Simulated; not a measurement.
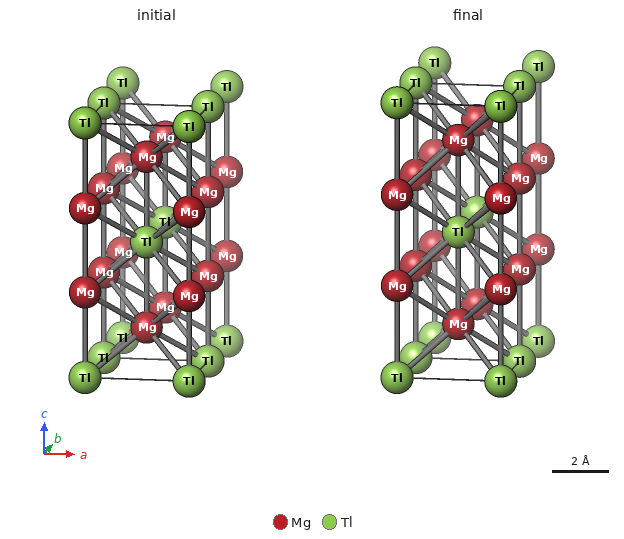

The structure of crystalline Mg₂Tl (built on the MoSi2 (C11b)_139 type) before (left) and after (right) a relaxation, at one scale.

A ball-and-stick model of the conventional cell (2 times the calculation's cell), repeated 1 × 2 × 1 with one cell outlined, seen slightly off an axis. Lengths and directions refer to the drawn axes.

Case: MoSi2 (C11b) type (I4/mmm, No. 139).

The calculation used DFT PBE, scalar-relativistic, plane waves, PAW.

Input
```yaml
crystal:
  lattice:
    - [-1.9074550918, 1.9074550918, 4.6792257721]
    - [1.9074550918, -1.9074550918, 4.6792257721]
    - [1.9074550918, 1.9074550918, -4.6792257721]
  atoms:
    - { symbol: Mg, position: [0.665, 0.665, 0.0] }
    - { symbol: Mg, position: [0.335, 0.335, 0.0] }
    - { symbol: Tl, position: [0.0, 0.0, 0.0] }
basis:
  ecutwfc: 420
kpoints:
  mp_grid: { grid: [18, 18, 18] }
hamiltonian:
  xc: pbe
scf:
  occupations: { method: gaussian, width: 0.1 }
output:
  forces: true
  stress: true
  eigenvalues: true
relax:
  adjacent_minimum: "off"
  f_tol: 0.01
  max_steps: 80
  cell: { stress_tol: 0.05 }
```

Run as
```bash
dft run input.yaml --threads 1 --pin off --max-ram 2560MiB --backend cpu --events-out ev --progress --plain --runs-dir out
```

### Summarise the run.

No atom moves by more than 0.005 Å relative to the cell. Cell: a = b 3.815 → 3.803 Å (−0.3 %), c 9.358 → 10.100 Å (+7.9 %). Volume +7.3 %. Some distances before and after: Mg1–Mg2 3.088 → 3.340 Å, Mg1–Tl3 3.135 → 3.380 Å, Mg1–Tl3 (another image) 3.108 → 3.166 Å, Mg1–Mg2 (another image) 3.132 → 3.187 Å. The space group stays I4/mmm (No. 139). Over 5 accepted moves (6 points after the start) the energy falls by 57.3 meV per cell of the calculation. The largest force component goes from 0.048 to 0.00092 eV/Å. The pressure goes from 2.94 to 0.02 GPa. The SCF was repeated once at an unchanged geometry on a basis and grid sized afresh for the cell, which shifted the energy by 0.7 meV per cell of the calculation at most.

Run time: the PBE cell relaxation behind this (3 atoms in its input) took 3.3 min (wall time) on one thread of Arm Neoverse V1, with a peak memory of 0.79 GiB. The host was shared, so the time is rough. The program was a development build.
